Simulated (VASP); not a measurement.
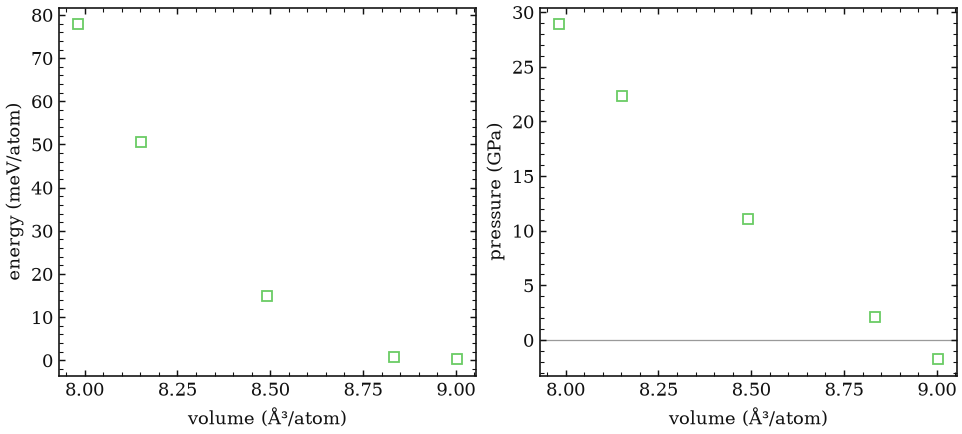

Plotted: energy and pressure against volume for CoO, space group Pm-3m (No. 221) (cell built by us, not taken from a database).

Cell as given: a = 2.571 Å, b = 2.571 Å, c = 2.571 Å, α = 90.00°, β = 90.00°, γ = 90.00°; 2 atoms.

Computed with VASP 6.6.1: plane-wave DFT, collinear spins; energies at scaled volumes of the given cell, shape and fractions fixed, counted from the fit's minimum, third-order Birch-Murnaghan fit. Level: PBE, collinear spin.

| setting | value |
| --- | --- |
| k mesh | 10×10×10 |
| occupations | Fermi–Dirac |
| smearing width | 0.05 eV |
| potentials | VASP PAW PBE potentials, recommended |
| wave cutoff | 520 eV |

The points at volume 8.3227 Å³/atom and 8.6624 Å³/atom are left out of the plot. What values does the calculation give there?

```json
{"volume (Å³/atom)": "8.3227", "energy (meV/atom)": "29.70", "pressure (GPa)": "16.43"}
{"volume (Å³/atom)": "8.6624", "energy (meV/atom)": "5.41", "pressure (GPa)": "6.35"}
```

Wall times with 2 atoms in the input: PBE equation of state (6 runs), 25 s to 3.2 min each; PBE single point, 31 s. They ran on one MPI rank of Intel Xeon Platinum 8488C (Sapphire Rapids). Launch command: `mpirun -np 1 vasp_std > vasp.out`. This isn't a like-for-like benchmark. The hosts were shared, so the times are rough.
